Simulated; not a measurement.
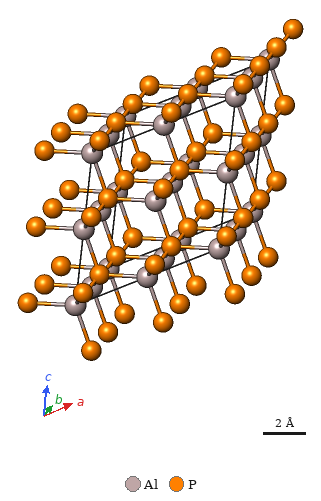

Starting frame of a dynamics run of a 16-atom cell of AlP (built on the zincblende type). A ball-and-stick model of the reduced simulation cell, seen slightly off an axis. Bonds to atoms that aren't drawn are left out. Lengths and directions refer to the drawn axes.

Theory: DFT, r2SCAN, plane waves, PAW.

The input:
```yaml
crystal:
  lattice:
    - [0.0, 5.4785144186, 5.4785144186]
    - [5.4785144186, 0.0, 5.4785144186]
    - [5.4785144186, 5.4785144186, 0.0]
  atoms:
    - { symbol: Al, position: [0.0, 0.0, 0.0] }
    - { symbol: P, position: [0.125, 0.125, 0.125] }
    - { symbol: Al, position: [0.0, 0.0, 0.5] }
    - { symbol: P, position: [0.125, 0.125, 0.625] }
    - { symbol: Al, position: [0.0, 0.5, 0.0] }
    - { symbol: P, position: [0.125, 0.625, 0.125] }
    - { symbol: Al, position: [0.0, 0.5, 0.5] }
    - { symbol: P, position: [0.125, 0.625, 0.625] }
    - { symbol: Al, position: [0.5, 0.0, 0.0] }
    - { symbol: P, position: [0.625, 0.125, 0.125] }
    - { symbol: Al, position: [0.5, 0.0, 0.5] }
    - { symbol: P, position: [0.625, 0.125, 0.625] }
    - { symbol: Al, position: [0.5, 0.5, 0.0] }
    - { symbol: P, position: [0.625, 0.625, 0.125] }
    - { symbol: Al, position: [0.5, 0.5, 0.5] }
    - { symbol: P, position: [0.625, 0.625, 0.625] }
kpoints:
  mp_grid: { grid: [2, 2, 2] }
hamiltonian:
  xc: r2scan
scf:
  occupations: { method: fermi_dirac, width: 0.052 }
md:
  ensemble: nve
  temperature: 600
  timestep: 1.5
  n_steps: 30
  initial_velocities: maxwell_boltzmann
  seed: 819
```

Command:
```bash
dft run input.yaml --threads 4 --pin off --max-ram 3686MiB --backend cpu --events-out ev --progress --plain --runs-dir out
```

Predict how the run goes.

Over the second half the temperature averages 312 K (spread ±91 K). The first frame carries almost no forces, so kinetic energy first flows into potential energy: the temperature drops from 600 to 163 K within 22 fs, and without a thermostat its mean stays below the start. The potential energy still changes at the end, so equilibrium isn't shown. The potential energy in the second half lies on average 35.0 meV per atom above the first frame. In the second half of the run the atoms are, in the root-mean-square, this far from where they began (common drift taken out): P 0.14 Å, Al 0.13 Å. The run lasts only 45 fs, too short to tell vibration from diffusion.

Along the run (each row but the first and the last is the mean over the interval that it begins):

```json
{"time (fs)": "0.0", "potential energy (meV/atom)": "0.0", "T (K)": "600"}
{"time (fs)": "7.5", "potential energy (meV/atom)": "25.7", "T (K)": "388"}
{"time (fs)": "15.0", "potential energy (meV/atom)": "48.5", "T (K)": "201"}
{"time (fs)": "22.5", "potential energy (meV/atom)": "49.5", "T (K)": "193"}
{"time (fs)": "30.0", "potential energy (meV/atom)": "33.8", "T (K)": "322"}
{"time (fs)": "37.5", "potential energy (meV/atom)": "23.6", "T (K)": "406"}
{"time (fs)": "45.0", "potential energy (meV/atom)": "25.5", "T (K)": "389"}
```

The paths of the atoms, magnified 3 times:

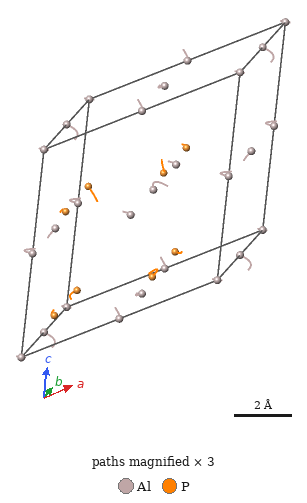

The r2SCAN dynamics run behind this (16 atoms in its input) needed 4.4 min of wall time on 4 threads (processor not recorded). The program was a development build.
